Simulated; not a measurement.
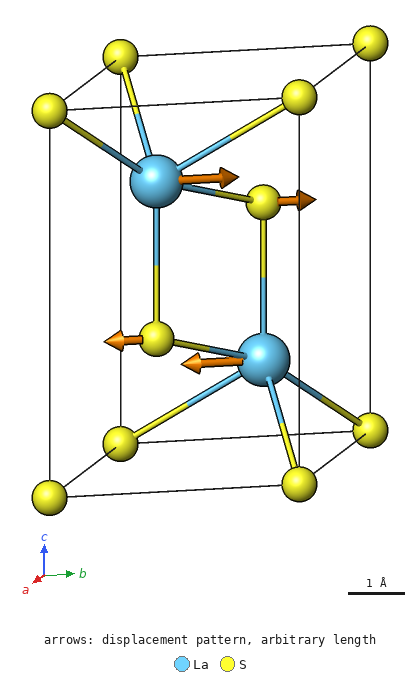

The lowest optical mode of solid La₂S₃ (a generated structure), space group P-3m1 (No. 164), at the zone centre. Displacements are drawn as orange arrows; their common scale and sign are arbitrary. The picture is a ball-and-stick view of the cell of the calculation, seen slightly off an axis.

Method: DFT PBE, scalar-relativistic, plane waves, PAW. Settings: plane-wave cutoff 420 eV; k-point mesh 6 × 6 × 4; occupations fixed; no spin polarisation.

Frequencies are those without the non-analytic (LO–TO) term.

Is the structure stable against all modes at this point?

Yes: this softest mode has a real frequency, and so have all others here. That speaks for this wave vector alone: the rest of the zone isn't judged here. This is the E_g mode (doubly degenerate; one member of the set is drawn) at 74 cm⁻¹, the lowest optical level, Raman-active by symmetry. The S (1a) atoms stay at rest; atoms of one kind move against one another, with no net shift of any sublattice; the kinetic energy is shared as La 91 %, S 9 %.

Time and hardware: the PBE phonon run behind this took 6.2 min of wall time on one thread of Arm Neoverse V2, with a peak memory of 1.1 GiB. The command was `dft run input.yaml --threads 1 --pin off --max-ram 2560MiB --backend cpu --events-out ev --progress --plain --runs-dir out`. The host was shared, and the program was a development build.
